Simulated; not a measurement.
System: Fe, space group Fm-3m (No. 225).

Starting cell:
```cif
data_structure
_symmetry_space_group_name_H-M 'P 1'
_symmetry_Int_Tables_number 1
_cell_length_a 2.4727
_cell_length_b 2.4727
_cell_length_c 2.4727
_cell_angle_alpha 60.000
_cell_angle_beta 60.000
_cell_angle_gamma 60.000
_cell_volume 10.69
loop_
_atom_site_label
_atom_site_type_symbol
_atom_site_fract_x
_atom_site_fract_y
_atom_site_fract_z
_atom_site_occupancy
Fe1 Fe 0.00000 0.00000 0.00000 1
```

One of the inputs:
```
crystal:
  lattice:
    - [0.0, 1.7248480289, 1.7248480289]
    - [1.7248480289, 0.0, 1.7248480289]
    - [1.7248480289, 1.7248480289, 0.0]
  atoms:
    - { symbol: Fe, position: [0.0, 0.0, 0.0] }
hamiltonian:
  xc: blyp
  pseudopotentials:
    kind: paw
    paw:
      Fe: "pseudopotentials/Fe.paw"
basis:
  ecutwfc: 420
  fft_grid_basis: typed
kpoints:
  mp_grid: { grid: [17, 17, 17], shift: [0, 0, 0] }
magnetization:
  spin_polarized: false
scf:
  occupations: { method: fermi_dirac, width: 0.1 }
  lower_state_search: "off"
output:
  stress: true
```

Computed with an electronic-structure code: plane-wave DFT, scalar-relativistic PAW made under PBE with cores redone for the functional, no dispersion; the given relaxed cell is scaled uniformly, energy at zero smearing counts from the unscaled cell, pressure at the given Fermi-Dirac smearing is positive in compression. Level: BLYP, no spin polarisation.

```tsv
setting	value
wave cutoff	420 eV
smearing width	0.1 eV
k mesh	17×17×17
```

V(given) is 10.69 Å³/atom.

What does the calculation give for the energy change per atom and pressure against V/V(given)? The V/V(given) takes the values 0.88, 0.92, 0.96, 1.00, 1.04, 1.08, 1.12.

A third-order Birch–Murnaghan fit gives V0 = 10.67 Å³/atom, B0 = 254 GPa and B′ = 4.6. The energy change per atom is 149 meV at V/V(given) 0.88 and 102 meV at 1.12; the lowest computed point is at V/V(given) 1.00 (0 meV). The pressure falls from 43.35 GPa at V/V(given) 0.88 to −21.73 GPa at 1.12, and changes sign near 1.00.

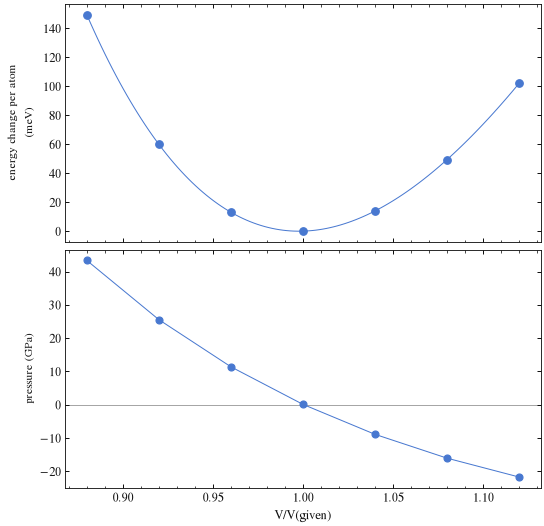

Caveats: held non-magnetic: a magnetic state may lie lower.

Timing: 7 timed runs behind this (BLYP equation of state) took 0.89 to 1.1 s of wall time each (median 0.98 s), on 2 threads (processor not recorded). The program was a development build.
